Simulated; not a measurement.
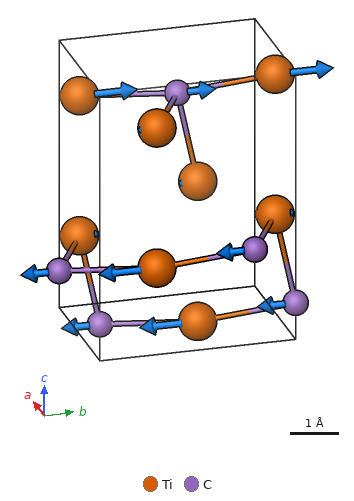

One vibrational mode of solid Ti$_{2}$C (a generated structure) at the zone centre. The blue arrows give the relative displacements of the atoms. The picture is a ball-and-stick view of the cell of the calculation, seen from a free direction.

The calculation used DFT PBE, scalar-relativistic, plane waves, PAW.

Input
```yaml
crystal:
  lattice:
    - [3.0764035588, 0.0, 0.0]
    - [0.0, 4.2783188481, 0.0]
    - [0.0, 0.0, 6.0629416743]
  atoms:
    - { symbol: Ti, position: [0.0, 0.5, 0.6316777641] }
    - { symbol: Ti, position: [0.0, 0.5, 0.1075722579] }
    - { symbol: Ti, position: [0.5, 0.0, 0.3683222359] }
    - { symbol: Ti, position: [0.5, 0.0, 0.8924277421] }
    - { symbol: C, position: [0.5, 0.5, 0.86312526] }
    - { symbol: C, position: [0.0, 0.0, 0.13687474] }
basis:
  ecutwfc: 420
kpoints:
  mp_grid: { grid: [12, 10, 6] }
hamiltonian:
  xc: pbe
scf:
  occupations: { method: fermi_dirac, width: 0.15 }
output:
  eigenvalues: true
phonons:
  method: dfpt
  eigenvectors: true
  qmesh: [2, 2, 1]
  temperatures: { t_max: 1000, t_step: 100 }
  qpath:
    path:
      - [[0.0, 0.0, 0.0], [0.5, 0.0, 0.0], [0.5, 0.5, 0.0], [0.0, 0.5, 0.0], [0.0, 0.0, 0.0], [0.0, 0.0, 0.5], [0.5, 0.0, 0.5], [0.5, 0.5, 0.5], [0.0, 0.5, 0.5], [0.0, 0.0, 0.5]]
      - [[0.5, 0.0, 0.0], [0.5, 0.0, 0.5]]
      - [[0.0, 0.5, 0.0], [0.0, 0.5, 0.5]]
      - [[0.5, 0.5, 0.0], [0.5, 0.5, 0.5]]
    npoints: 8
```

Launched with:
```bash
dft run input.yaml --threads 4 --pin off --max-ram 8192MiB --backend cpu --events-out ev --progress --plain --runs-dir out
```

The frequencies depend somewhat on the k-mesh and the smearing.

What mode is this, and where does it lie in the spectrum?

This is the B₃g mode at 306 cm⁻¹, optical level 7 of 15, counted from below, Raman-active by symmetry. All motion is along b; atoms of one kind move against one another, with no net shift of any sublattice; the kinetic energy is shared as Ti 90 %, C 10 %.

The PBE phonon run behind this took 7.1 min of wall time on 4 threads of Arm Neoverse V2, with a peak memory of 1.8 GiB. The host was shared with other jobs. The program was a development build.
